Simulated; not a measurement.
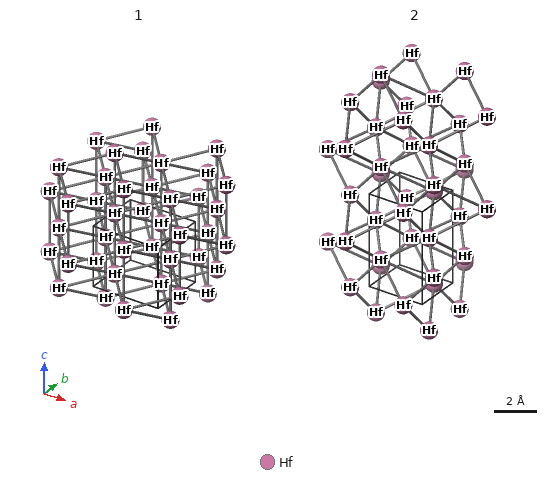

Two geometries of crystalline Hf (built on the trigonal selenium_152 type) (coarse preliminary run), drawn at one scale. One is the start of a relaxation, the other its converged end. Style: ball-and-stick. Shown: the cell of the calculation, repeated 1 × 1 × 2 with one cell outlined, slightly off an axis.

Level of theory: DFT r2SCAN, scalar-relativistic, plane waves, PAW. Settings: plane-wave cutoff 500 eV; k-point mesh 6 × 6 × 4; occupations gaussian; smearing width 0.1 eV; no spin polarisation; cell and atoms relaxed; force threshold 0.04 eV/Å; at most 70 steps.

Which one is relaxed?

Structure 1 is the relaxed one. Case: trigonal selenium type (P3_121, No. 152). The energy falls by 7.737 eV per cell of the calculation in 12 accepted moves (13 points after the start). The largest force component goes from 6.9 to 0.00058 eV/Å. The pressure goes from 17.43 to 0.21 GPa. The SCF was repeated once at an unchanged geometry on a basis and grid sized afresh for the cell, which shifted the energy by 8.1 meV per cell of the calculation at most. The largest moves relative to the cell, 0.54 Å, are those of Hf atoms. The drawn cell changes as follows: a = b 4.108 → 5.019 Å (+22.2 %), c 4.661 → 3.039 Å (−34.8 %); the volume changes by −2.7 %. Near-neighbour distances that change, for instance: Hf–Hf 4.661 → 3.039 Å, Hf–Hf 2.233 → 3.069 Å, Hf–Hf 3.233 → 3.070 Å, Hf–Hf 3.497 → 3.535 Å. Among the angles between lasting bonds that change: Hf–Hf–Hf 103.1° → 70.3°, Hf–Hf–Hf 78.9° → 109.7°, Hf–Hf–Hf 99.0° → 70.3°. The space group (tolerance 0.01 Å) goes from P3_121 (No. 152) to R-3m (No. 166). The run took about 2.4 core-minutes on a shared host.
